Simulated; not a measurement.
**PtSe: density, localisation and related maps**

Input file:

```
crystal:
  lattice:
    - [3.70187033, 0.0, 0.0]
    - [-1.85093516, 3.20591375, 0.0]
    - [0.0, 0.0, 3.61284203]
  atoms:
    - { symbol: Pt, position: [0.0, 0.0, 0.0] }
    - { symbol: Se, position: [0.6666666667, 0.3333333333, 0.5] }
hamiltonian:
  xc: pbe
  pseudopotentials: { kind: paw }
kpoints:
  mp_grid: { grid: [8, 8, 7] }
  band_path:
    path:
      - [[0.0, 0.0, 0.0], [0.5, 0.0, 0.0], [0.3333333333, 0.3333333333, 0.0], [0.0, 0.0, 0.0], [0.0, 0.0, 0.5], [0.5, 0.0, 0.5], [0.3333333333, 0.3333333333, 0.5], [0.0, 0.0, 0.5]]
      - [[0.5, 0.0, 0.5], [0.5, 0.0, 0.0]]
      - [[0.3333333333, 0.3333333333, 0.0], [0.3333333333, 0.3333333333, 0.5]]
    npoints: 14
scf:
  occupations: { method: fermi_dirac, width: 0.05 }
  n_extra_bands: 6
output:
  forces: true
  stress: true
  eigenvalues: true
  fatbands: true
  write_density: true
  write_potential: true
  elf: true
  volumetric_format: npy
```

Launched as:

```sh
dft run input.yaml --threads 2 --pin off --max-ram 5632MiB --backend cpu --events-out ev --progress --plain --runs-dir out
```

Below, planes, directions and counts refer to the conventional cell (a = 3.70 Å, b = 3.70 Å, c = 3.61 Å, α = 90.00°, β = 90.00°, γ = 120.00°).

Space group P-6m2; a generated structure, not necessarily the stable one; built by placing these elements on a known structure type; computed pressure about −11 GPa in this cell.

Computed with an electronic-structure code, Kohn-Sham DFT of a periodic cell, PBE, built-in PAW.

Core electrons are frozen (PAW), and the valence fields are smoothed inside the atomic spheres.

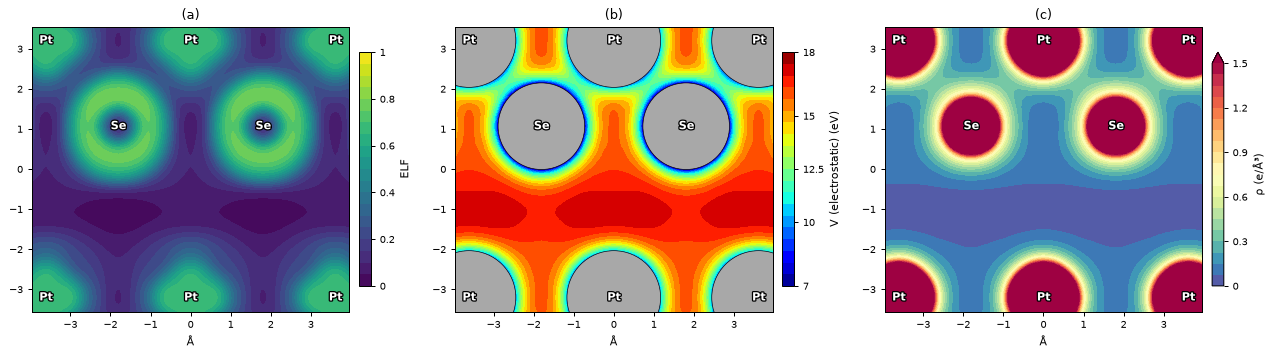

Figure 1. (a) electron localisation function; (b) electrostatic potential energy of an electron; (c) valence electron density on the (110) plane of the conventional cell. Grey discs cover the atomic cores in the potential map.

> What do the fields say about this system?

The section cuts through Pt and Se sites.
Pt–Se (2.80 Å): ρ is about 0.32 e/Å³ halfway; the ELF is about 0.35 at the midpoint.
Between the atoms the lowest density in this plane is 0.03 e/Å³.
The features right at Pt lie inside the PAW spheres, where the map follows smoothed inner orbitals and isn't to be read closely.
Outside the cores the potential energy rises away from the atoms and is highest about 2.1 Å from the nearest atoms; its zero is arbitrary.

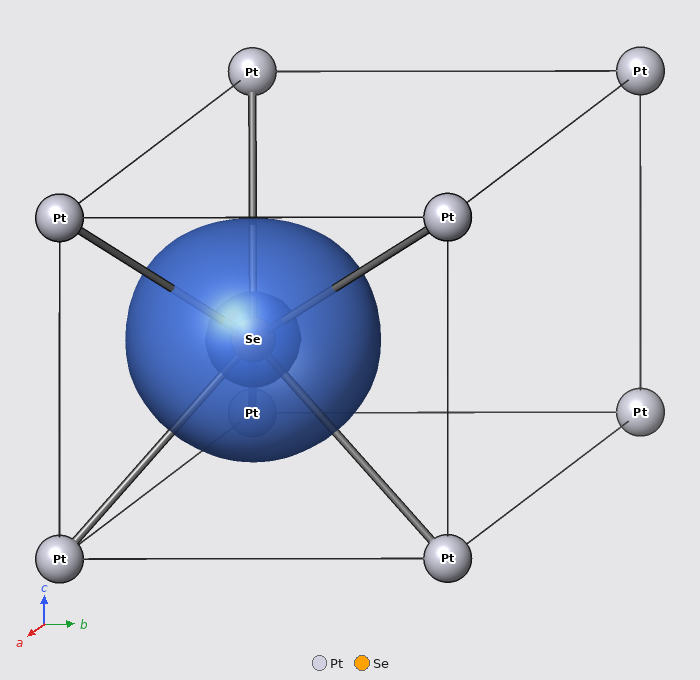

Figure 2. Isosurface of the electron localisation function at 0.55 (blue), seen at an oblique angle. Only the valence region is drawn (cores and ρ < 0.01 e/Å³ removed). Sticks mark near contacts.

> Describe the localisation domains.

The surface consists of one region wrapped around Se (its valence shell), counted in one cell of 2 atoms. Any copies at cell faces, edges or corners count once.

> Does the calculation make it a metal, or give it a gap?

It has no gap at the Fermi level in this calculation; for some compounds with open d or f shells that is a failure of the functional, or of the magnetic order tried, and not a property.

The PBE band structure behind this (2 atoms in its input) took 7.2 s (wall time) on 2 threads of Arm Neoverse V1, with a peak memory of 0.35 GiB. The host was shared with other jobs. The program was a development build.
